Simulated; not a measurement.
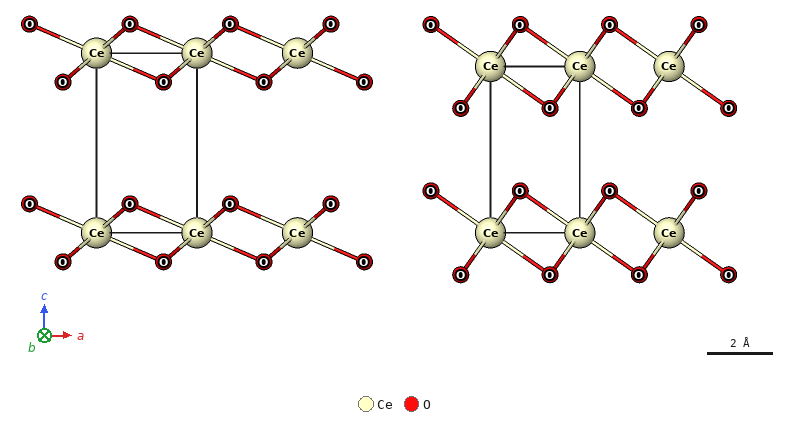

Two geometries of solid CeO2 (built on the CdI2 type), drawn at one scale. One is the start of a relaxation, the other its converged end. Style: ball-and-stick. Shown: the cell of the calculation, repeated 2 × 1 × 1 with one cell outlined, along the b axis.

All numbers below come from DFT PBE, scalar-relativistic, plane waves, PAW. Settings: plane-wave cutoff 420 eV; k-point mesh 12 × 12 × 8; occupations gaussian; smearing width 0.05 eV; no spin polarisation; cell and atoms relaxed; force threshold 0.01 eV/Å; at most 60 steps.

### Which geometry has the lower energy?

The left one is the relaxed one. The largest moves relative to the cell, 0.51 Å, are those of O atoms. Ce stays in place. The drawn cell changes as follows: a = b 3.215 → 3.616 Å (+12.5 %), c 5.186 → 5.601 Å (+8.0 %); the volume changes by +36.7 %. Some distances before and after: Ce–Ce 3.215 → 3.616 Å, Ce–O 2.270 → 2.275 Å. Bond angles that change, for instance: O–Ce–O 90.2° → 105.3°, O–Ce–O 89.8° → 74.7°, Ce–O–Ce 90.2° → 105.3°. The space group stays P-3m1 (No. 164). After 19 accepted moves (28 points after the start) the energy has fallen by 695 meV per atom. Largest force component: 2.2 eV/Å at the start, under 0.0001 eV/Å at the end. The pressure goes from 15.43 to 0.02 GPa. The SCF was repeated 9 times at an unchanged geometry on a basis and grid sized afresh for the cell, which shifted the energy by 39.2 meV per atom at most.

Limits of the set-up: without a dispersion correction the spacing of layers or molecules that only dispersion holds together is unreliable; 4f states are treated without a Hubbard U.

The PBE cell relaxation behind this (3 atoms in its input) took 2.5 min of wall time on 2 threads of Arm Neoverse V2, with a peak memory of 0.46 GiB. The command was `dft run input.yaml --threads 2 --pin off --max-ram 2662MiB --backend cpu --events-out ev --progress --plain --runs-dir out`. The host was shared, and the program was a development build.
